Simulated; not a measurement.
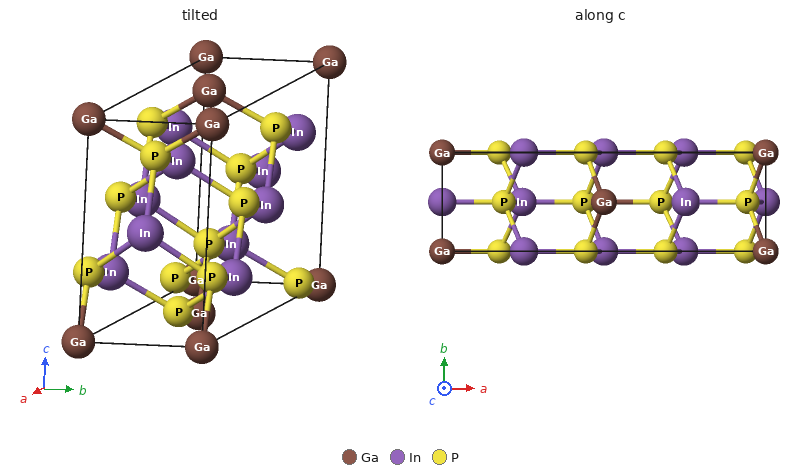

Drawn in the ball-and-stick manner and seen slightly off an axis and along the c axis. The wireframe shows the conventional unit cell.

In3GaP4, space group Cm (No. 8), a = 13.587 Å, b = 4.092 Å, c = 7.103 Å, α = 90.00°, β = 99.92°, γ = 90.00°. It goes back to a structure type filled with these elements by a generator (whether the compound takes this form wasn't checked). Earlier steps of the study, as a rule a relaxation of our own, may have changed the cell and positions, so they can lie some per cent off the listed ones. The program was used for an electronic-structure calculation on it.

This one geometry was computed with an electronic-structure code (DFT, plane waves, PAW) at five levels of theory: r2SCAN, PBE0, PBE, PBE with spin-orbit coupling and HSE06. It was relaxed beforehand with r2SCAN.

> Which level gives the highest pressure at this volume, and what does that say about its equilibrium volume?

Highest: PBE (1.8 GPa) and PBE with spin-orbit coupling (1.8 GPa), which points to the largest equilibrium volume. Lowest, with the smallest volume: r2SCAN (0.0 GPa), PBE0 (-0.3 GPa) and HSE06 (-0.1 GPa). Levels within 0.5 GPa of each other can't be told apart.

> How does the band gap change with the level of theory?

PBE with spin-orbit coupling: a gap of 0.65 eV, direct; PBE: a gap of 0.67 eV, direct; r2SCAN: a gap of 1.09 eV, direct; HSE06: a gap of 1.48 eV, direct; PBE0: a gap of 2.12 eV, direct.

> Collect the results in a table.

| level | cutoff (eV) | k-mesh of the run's cell | gap (eV) | pressure (GPa) |
| --- | --- | --- | --- | --- |
| r2SCAN | 500 | 6×6×4 | 1.09 | 0.0 |
| PBE0 | 420 | 4×4×2 | 2.12 | -0.3 |
| PBE | 420 | 6×6×4 | 0.67 | 1.8 |
| PBE with spin-orbit coupling | 420 | 6×6×4 | 0.65 | 1.8 |
| HSE06 | 420 | 4×4×2 | 1.48 | -0.1 |

Gaps are taken on the k-mesh, the band path or extra points of each run.

Cost: 5 timed runs behind this (inputs of 8 atoms) took 12 s to 2.1 min of wall time each (median 62 s), on 4 threads of Intel Xeon Platinum 8488C (Sapphire Rapids). Among them: PBE band structure, 12 s; r2SCAN single point, 16 s; PBE0 single point, 2.1 min; HSE06 single point, 2.1 min. Launch command: `dft run input.yaml --threads 4 --pin off --max-ram 6451MiB --backend cpu --events-out ev --progress --plain --runs-dir out`. The times give a sense of scale, and aren't a controlled comparison. The hosts were shared, so the times are rough. The program was a development build.
